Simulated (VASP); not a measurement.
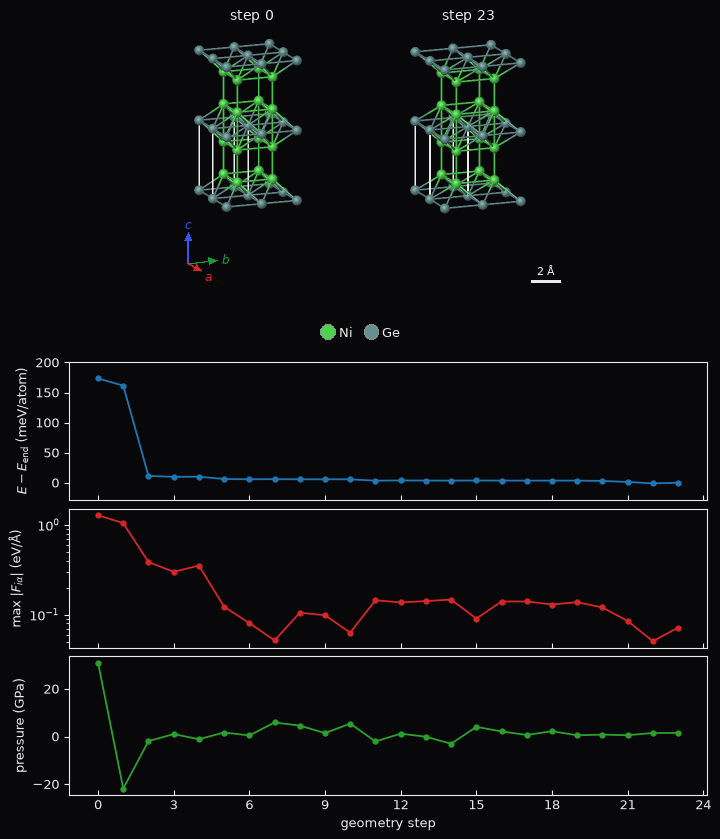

First and last geometry of a relaxation of a crystal of Ni2Ge (a generated structure, set up in P4/mmm), with the history of the run. The picture is a ball-and-stick view of the cell of the calculation, repeated 2 × 2 × 2 with one cell outlined, seen slightly off an axis.

The run lets cell and atoms move.

Method: Kohn-Sham DFT of a periodic cell, PBE, VASP PAW PBE potentials, recommended (VASP 6.6.1).

Input file:
```
PREC = Normal
ENCUT = 520
EDIFF = 1E-4
ISMEAR = 0
SIGMA = 0.15
LREAL = F
LASPH = T
NELM = 60
ALGO = Fast
ISIF = 3
LWAVE = F
LCHARG = F
ISPIN = 2
MAGMOM = 1 1 0
LORBIT = 11
LMAXMIX = 4
GGA = PE
IBRION = 2
NSW = 24
EDIFFG = -0.08
```

Run as
```bash
cat potpaw_PBE.64/Ni/POTCAR potpaw_PBE.64/Ge_d/POTCAR > POTCAR
mpirun -np 1 vasp_std > vasp.out
```

Did the run converge, and what did it change?

Answer. The relaxation stopped without meeting its thresholds, so the last structure isn't shown to be converged. Over 23 geometry steps the energy falls by 174 meV per atom. Largest force component: 1.3 eV/Å at the start, 0.072 eV/Å at the end. Pressure: 31.04 GPa at the start and 1.50 GPa at the end. The largest moves relative to the cell, 0.019 Å, are those of Ni atoms. Ge stays in place. The drawn cell changes as follows: a = b 2.633 → 2.845 Å (+8.1 %), c 5.030 → 4.973 Å (−1.1 %); the volume changes by +15.4 %. Some distances before and after: Ni–Ni 2.633 → 2.845 Å, Ge–Ge 2.633 → 2.845 Å, Ge–Ni 2.304 → 2.408 Å, Ni–Ni 2.716 → 2.648 Å. The space group stays P4/mmm (No. 123). The volume changes by over a tenth within one run on a fixed set of plane waves, so the end point should be relaxed again from the new cell. It ran on 1 thread of Intel(R) Xeon(R) 6975P-C (Granite Rapids), on a shared host.

Limits of the set-up: only the magnetic order of this start and cell was tried (total moment 0.0 μB per cell).

Run time: the PBE cell relaxation behind this (3 atoms in its input) lasted 3.5 min of wall time on one MPI rank of Intel Xeon 6975P-C (Granite Rapids). The machine was shared, so the time is rough.
